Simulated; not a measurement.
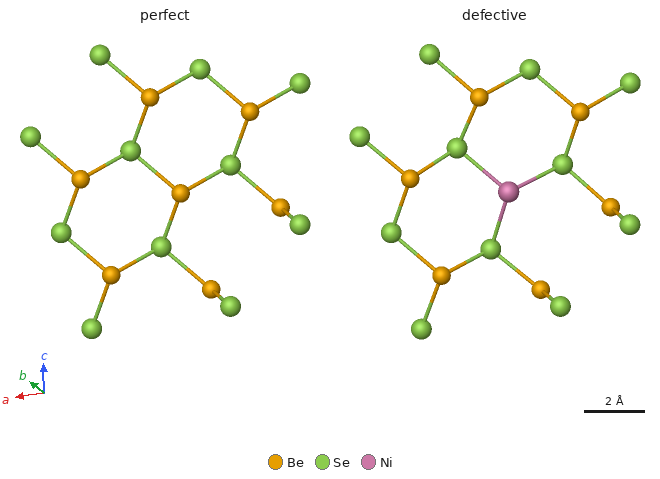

Left: perfect BeSe. Right: the same region with one point defect, after relaxing the atoms in a supercell of 64 sites. A ball-and-stick model of the atoms within 6.0 Å of one point, in a slice 3.4 Å thick across the line of sight, seen from a free direction.

Theory: DFT, PBEsol, PAW, plane waves. (plane-wave cutoff 420 eV; k-point mesh 1 × 1 × 1; mesh shifted by (0.25, 0.25, 0.25); collinear spin) Fermi-Dirac smearing of 0.01 eV. A uniform background neutralises the charged cell. The axes drawn are those of the host's conventional cell.

What kind of defect was made?

Answer. A beryllium atom is replaced by nickel.

The charge state of the cell is −1.

How does the lattice respond?

Answer. In the host the Be atom has 4 Se at 2.22 Å; the Ni atom ends with 4 Se at 2.29 to 2.32 Å. Of the host's atoms, a selenium atom moves furthest from its site, by 0.15 Å. The Ni atom itself moves about 0.08 Å from where it was put, the exact value depending on how a shift of the host is counted. The cell's net moment is 1.00 μB.

Limits of the set-up: the cell is charged, on a uniform background, and energies carry no finite-size correction.

Cost: the PBEsol relaxation behind this (64 atoms in its input) took 9.9 s of wall time on one NVIDIA GB200 GPU, with 8 threads of Arm Neoverse V2. Command: `dft run in.yaml --threads 8 --pin off --max-ram 118750MiB --runs-dir r --events-out ev --progress --plain --backend cuda --devices 0, --max-vram 170GiB`. The machine was shared with other jobs. The program was a development build.
